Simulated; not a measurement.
# Gd2O3: what the fields show

```
CELL_PARAMETERS angstrom
0.00000 0.00095 -5.96382
3.74040 0.00000 0.00000
0.00000 -6.47476 0.00104
ATOMIC_POSITIONS crystal
Gd 0.75107 0.75000 0.41658
Gd 0.24893 0.25000 0.58342
O 0.35480 0.75000 0.41678
O 0.64520 0.25000 0.58322
O 0.00000 0.75000 0.75000
Gd 0.75107 0.25000 0.91658
Gd 0.24893 0.75000 0.08342
O 0.35480 0.25000 0.91678
O 0.64520 0.75000 0.08322
O 0.00000 0.25000 0.25000
```

Space group P-3m1; a generated structure, not necessarily the stable one; spin-polarised.

The calculation used DFT PBE, scalar-relativistic, plane waves, PAW.

The density is the valence pseudo-density of a PAW calculation; it isn't the true density close to the nuclei.

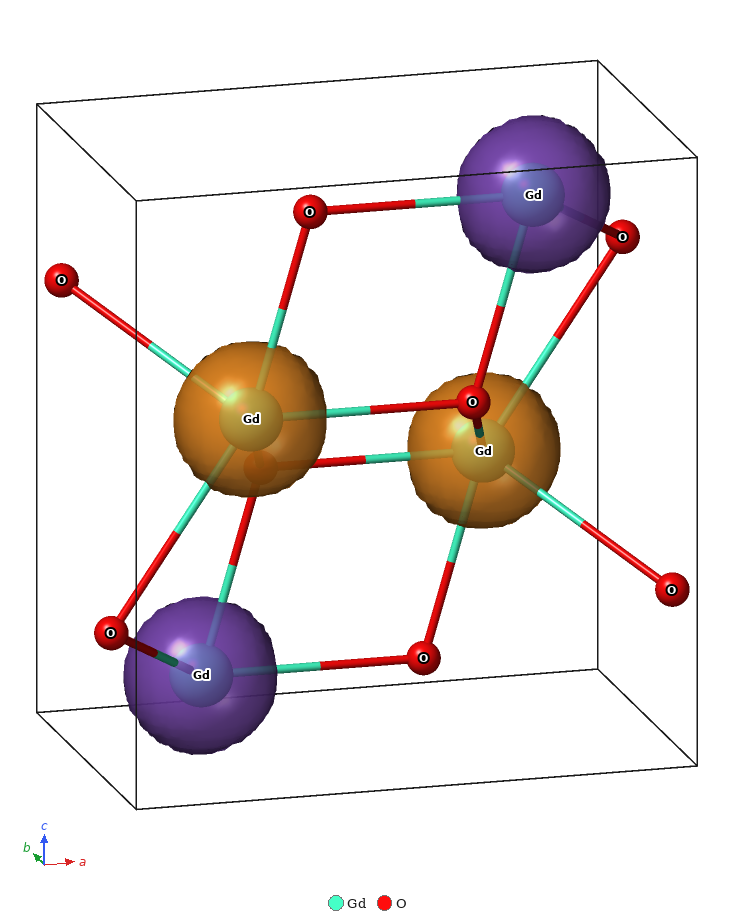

Figure 1. Isosurfaces of the spin density (up minus down) at +0.5 (orange) and −0.5 e/Å³ (purple), seen slightly off an axis. Sticks mark near contacts.

### Which atoms carry the moments, and with what signs?

The spin density sits on Gd: +6.8 μB (×2) and −6.8 μB (×2) in one cell of 10 atoms: antiferromagnetic in this solution, which needn't be the ground state, with some nearest magnetic neighbours parallel and some opposed. The cell of the calculation (10 atoms) carries 0.0 μB of net spin moment.

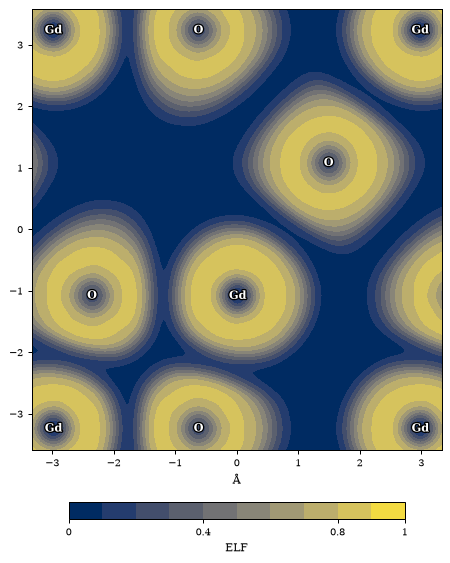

Figure 2. ELF on the (010) plane of the cell of the magnetic structure.

### Read the bonding off the picture.

The section cuts through Gd and O sites. Gd–O (2.25 Å): the ELF peaks at about 0.80 in the valence shell of O, 0.6 Å from its nucleus, and drops to about 0.15 between the two atoms; no shared electron pair shows on this line. Gd–O (2.36 Å): the ELF peaks at about 0.85 in the valence shell of O, 0.6 Å from its nucleus, and drops to about 0.15 between the two atoms: no localised pair shows between them. The features right at Gd lie inside the PAW spheres, where the map follows smoothed inner orbitals and isn't to be read closely.

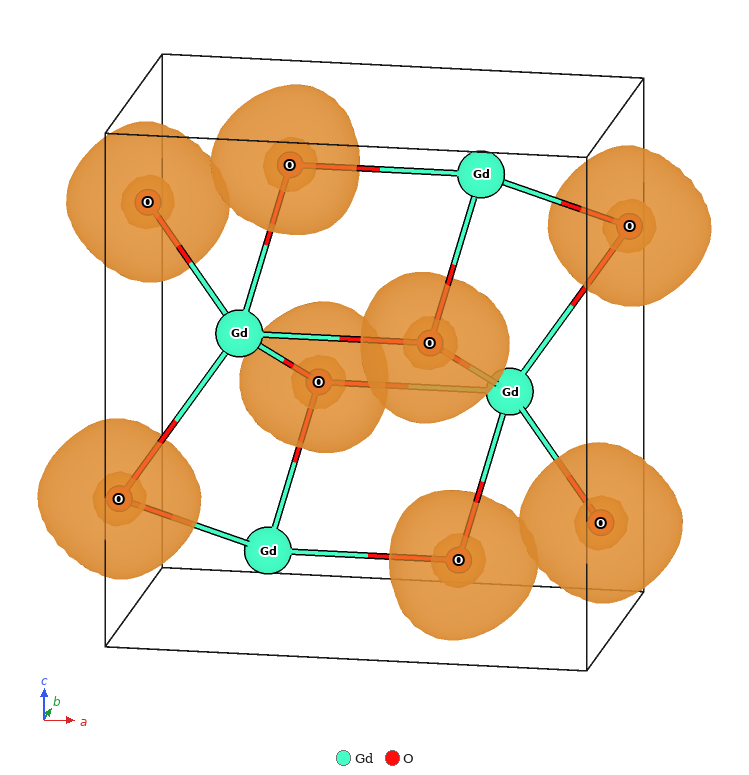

Figure 3. Isosurface of the ELF at 0.65 (orange), seen slightly off an axis. Core shells and regions of very low density are left out. Sticks mark near contacts.

### What do the ELF domains correspond to?

The ELF exceeds this value in six regions wrapped around O (the valence shell of each), counted in one cell of 10 atoms. Regions shared between cells count once.

### Which way does charge flow, and how much by Bader's partition?

Electrons move from Gd towards O. Bader charges: Gd +2.03 and O −1.41 to −1.33 e.

### Does the calculation give a band gap?

It is gapped, with a Kohn–Sham gap of 3.2 eV on the k-point mesh, an upper bound to the gap of this method.

Run time: the run behind this (10 atoms in its input, 2 SCF iterations) took 10 min of wall time on one thread of Intel Xeon at 2.5 GHz (Skylake/Cascade Lake), with a peak memory of 1.5 GiB. Command: `dft run input.yaml --threads 1 --pin off --max-ram 2560MiB --backend cpu --events-out ev --progress --plain --runs-dir out`. The host was shared, and the program was a development build.
